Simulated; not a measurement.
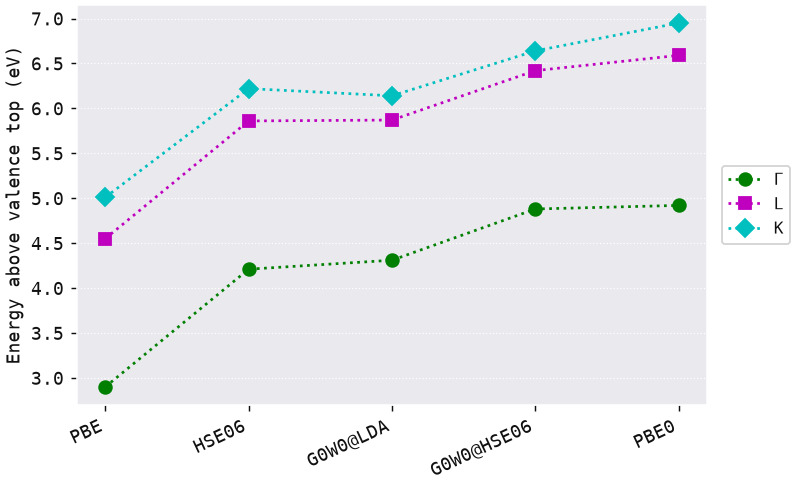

Lowest conduction level at each named k point, counted from the valence-band top at Γ, by several methods on one cell of AlGaN₂ (ordered alloy on wurtzite lattice), space group P3m1 (No. 156), 4 atoms in the cell, relaxed with r2SCAN; a = 3.143 Å, c = 5.093 Å (hexagonal axes). All runs are without spin-orbit coupling and carry no moments. The cell is at 5 GPa in PBE.

**How do the methods rank at Γ?**

From low to high: PBE 2.90, HSE06 4.21, G0W0@LDA 4.31, G0W0@HSE06 4.88, PBE0 4.92 eV. Too close to rank are HSE06 against G0W0@LDA and G0W0@HSE06 against PBE0.

**Do the methods agree on which of these conduction levels is lowest?**

Yes: all put it at Γ.

| method | program | Γ (eV) | L (eV) | K (eV) |
| --- | --- | --- | --- | --- |
| PBE | unnamed code | 2.90 | 4.55 | 5.01 |
| HSE06 | unnamed code | 4.21 | 5.86 | 6.22 |
| G0W0@LDA | unnamed code | 4.31 | 5.87 | 6.14 |
| G0W0@HSE06 | unnamed code | 4.88 | 6.42 | 6.64 |
| PBE0 | unnamed code | 4.92 | 6.59 | 6.95 |

Settings. PBE: built-in PAW set, 12×12×6 k mesh, 420 eV cutoff, Fermi-Dirac smearing of 0.02 eV. HSE06: built-in PAW set, 6×6×4 k mesh, 420 eV cutoff, fixed occupations. G0W0@LDA: LDA, built-in PAW set, 6×6×4 k mesh, 420 eV cutoff, fixed occupations, G0W0 with empty bands 163, screening cutoff 140 eV and frequency treatment contour deformation. G0W0@HSE06: HSE06, built-in PAW set, 6×6×4 k mesh, 420 eV cutoff, fixed occupations, G0W0 with empty bands 163, screening cutoff 140 eV and frequency treatment contour deformation. PBE0: built-in PAW set, 6×6×4 k mesh, 420 eV cutoff, fixed occupations.

These are five of the 8 methods that were run on this cell. The cell was built by a generator and needn't be a form met in nature. HSE06, G0W0@LDA, G0W0@HSE06 and PBE0: the PAW data sets were made with another functional. HSE06 and PBE0: the k mesh is thin for exact exchange. G0W0@LDA and G0W0@HSE06: the filled d shell of Ga makes GW gaps converge slowly, so they lie under their value at the basis limit. G0W0@LDA and G0W0@HSE06: the k mesh is thin for GW. LDA, GGA and most meta-GGA functionals understate gaps. The GW values are at finite bands, cutoffs and mesh, short of the basis limit.

Time and hardware: 5 timed runs behind this (inputs of 4 atoms) took 11 s to 4.6 min of wall time each (median 99 s), on 2 threads of Arm Neoverse N1 or Arm Neoverse V2. For example: PBE band structure, 11 s; PBE0 single point, 98 s; HSE06 single point, 99 s. Launch command of the longest: `dft run input.yaml --threads 2 --pin off --max-ram 3686MiB --backend cpu --events-out ev --progress --plain --runs-dir out`. The times give a sense of scale, and aren't a controlled comparison. The hosts were shared with other jobs. The program was a development build.
